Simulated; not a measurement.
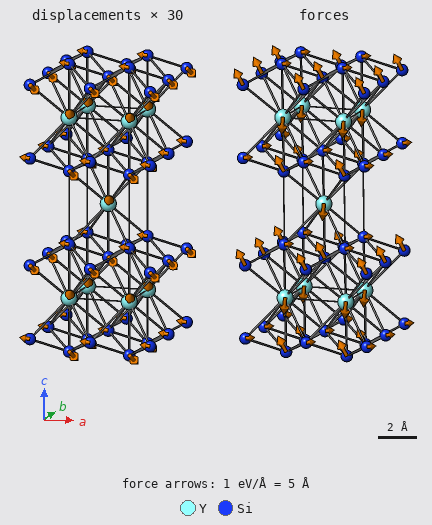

Left: crystalline YSi$_{2}$ (built on the MoSi2 type), with orange arrows for the displacements applied to it (without the part that the change of the cell carries along). Right: the displaced structure with the computed forces. Besides, the cell is strained by +2.1 % roughly along [3 2 −1], −0.7 % along [1 1 1], −2.0 % along [2 −3 0] (volume −0.7 %). Style: ball-and-stick. Shown: the conventional cell (2 times the calculation's cell), slightly off an axis. Lengths and directions refer to the drawn axes.

These are results of an electronic-structure code, DFT PBE, scalar-relativistic, plane waves, PAW, not measurements. (plane-wave cutoff 420 eV; k-point mesh 14 × 14 × 14; occupations gaussian; smearing width 0.05 eV; no spin polarisation)

> How do the forces relate to the distortion?

Atoms are displaced by 0.03 Å relative to the cell: Y 0.03 Å roughly along [1 −3 1]. No relaxation follows. Among the bonded contacts that change: Si–Y 3.142 → 3.044 to 3.202 Å, Si–Si 2.570 → 2.530 to 2.661 Å, Si–Y 2.950 → 2.933 to 2.990 Å. The space group (tolerance 0.01 Å) goes from I4/mmm (No. 139) to P1 (No. 1). Energy change: +4.6 meV per atom. Pressure: 0.0 GPa before, 0.7 GPa after. The principal stresses (compression positive) are 1.9 GPa roughly along [2 3 1], 0.9 GPa roughly along [3 −3 1], −0.8 GPa along [2 0 −1]. The largest force is 0.22 eV/Å, on a Si atom. The forces mostly point back along the displacements (cosine −0.85).

Wall-clock times with 3 atoms in the input: PBE single point, 44 s; PBE cell relaxation, 66 s. They ran on 2 threads of Arm Neoverse V2. Launch command: `dft run input.yaml --threads 2 --pin off --max-ram 2662MiB --backend cpu --events-out ev --progress --plain --runs-dir out`. This isn't a like-for-like benchmark. The hosts were shared, so the times are rough. The program was a development build.
